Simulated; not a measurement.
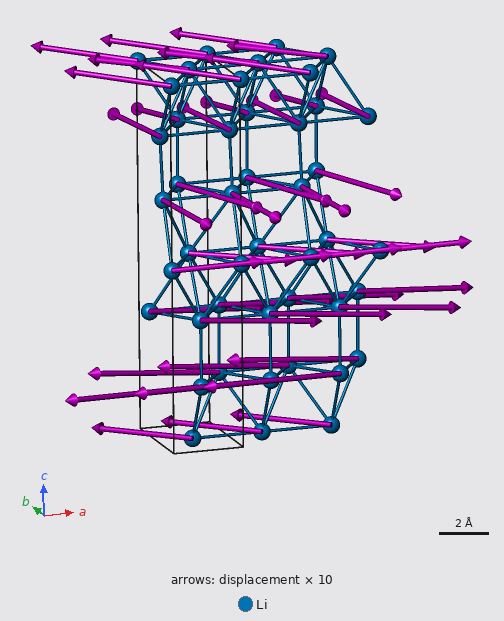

This is a relaxation of crystalline Li (a generated structure, set up in P1) (coarse preliminary run). The starting structure is drawn; purple arrows show the displacements (the part carried along by the change of the cell is left out), magnified 10 times.

The picture is a ball-and-stick view of the cell of the calculation, repeated 3 × 1 × 1 with one cell outlined, seen slightly off an axis.

The calculation used DFT PBE, scalar-relativistic, plane waves, PAW. (plane-wave cutoff 420 eV; k-point mesh 8 × 4 × 2; occupations gaussian; smearing width 0.2 eV; no spin polarisation; cell and atoms relaxed; force threshold 0.025 eV/Å; at most 60 steps)

> Describe the change and its energy.

The energy falls by 26.1 meV per atom in 8 accepted moves (10 points after the start). The largest force component goes from 0.14 to 0.016 eV/Å. The pressure goes from 0.13 to 0.01 GPa. The line search rejected the trial step at point 8 of the run, counted from 0. The SCF was repeated once at an unchanged geometry on a basis and grid sized afresh for the cell, which shifted the energy by less than 0.05 meV per atom at most. The atom that moves furthest relative to the cell is a Li atom (0.70 Å roughly along [−3 −1 0]). The drawn cell changes as follows: a 2.999 → 3.108 Å (+3.6 %), b 5.195 → 5.208 Å (+0.2 %), c 15.554 → 15.254 Å (−1.9 %), α 87.8° → 81.2°, β 87.9° → 84.0°, γ 89.7° → 88.9°; the volume changes by +0.3 %. Among the contacts that change: Li–Li 4.016 → 3.084 Å, Li–Li 3.982 → 3.091 Å, Li–Li 3.941 → 3.094 Å, Li–Li 3.855 → 3.047 Å. The space group stays P1 (No. 1). Cost: 2 min on 1 thread of Intel(R) Xeon(R) 6975P-C (Granite Rapids) (shared host), peak memory 0.58 GiB.
